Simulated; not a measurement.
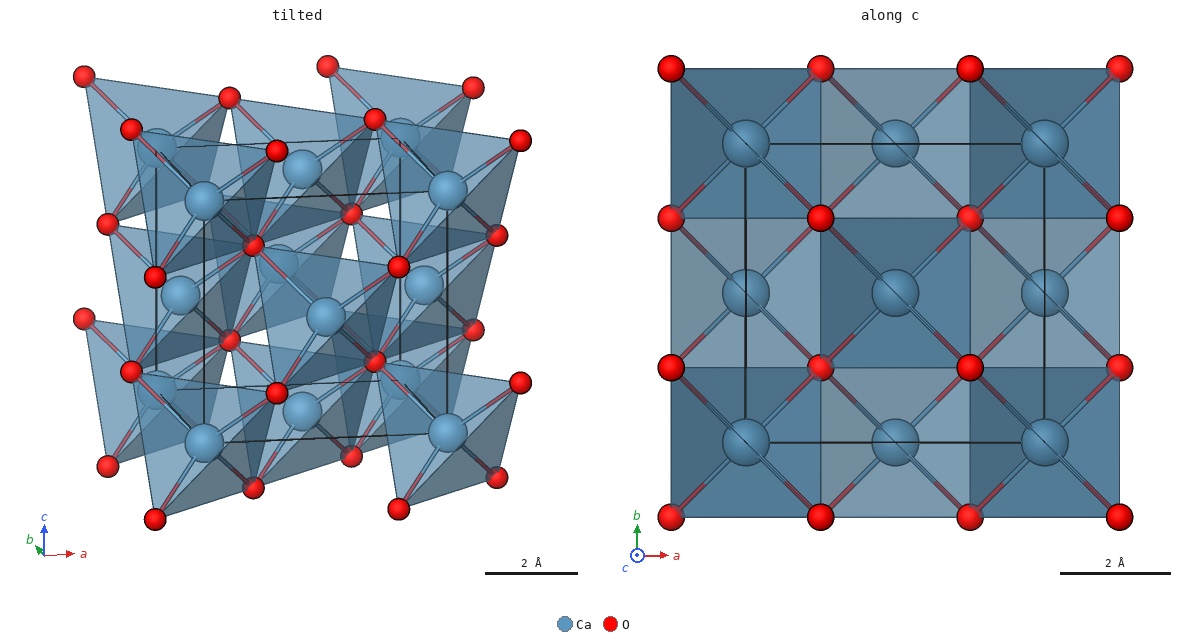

Crystal structure, polyhedral style, seen slightly off an axis and along the c axis. The conventional unit cell is drawn as a box. A few atoms beyond the faces are included.

CaO, zinc blende (sphalerite type), space group F-43m (No. 216), a = 5.447 Å, b = 5.447 Å, c = 5.447 Å, α = 90.00°, β = 90.00°, γ = 90.00°. Its origin is a structure type filled with these elements by a generator (whether the compound takes this form wasn't checked). The cell was then strained or its atoms displaced on purpose. It was the input of a calculation with the program.

This one geometry was computed with an electronic-structure code (DFT, plane waves, PAW) at three levels of theory: HSE06, r2SCAN and PBE. It was relaxed with r2SCAN and then strained.

### How does the band gap change with the level of theory?

PBE: a gap of 2.89 eV, indirect; r2SCAN: a gap of 3.30 eV, indirect; HSE06: a gap of 4.22 eV, indirect.

### Collect the results in a table.

| level | cutoff (eV) | k-mesh of the run's cell | gap (eV) | pressure (GPa) |
| --- | --- | --- | --- | --- |
| HSE06 | 420 | 6×6×6 | 4.22 | -8.1 |
| r2SCAN | 500 | 8×8×8 | 3.30 | -8.3 |
| PBE | 420 | 8×8×8 | 2.89 | -6.8 |

Gaps are taken on the k-mesh, the band path or extra points of each run.

Wall-clock times with 2 atoms in the input: PBE single point, 0.78 s; r2SCAN single point, 1.5 s; HSE06 single point, 15 s. They ran on 4 threads (processor not recorded). This isn't a like-for-like benchmark. The program was a development build.
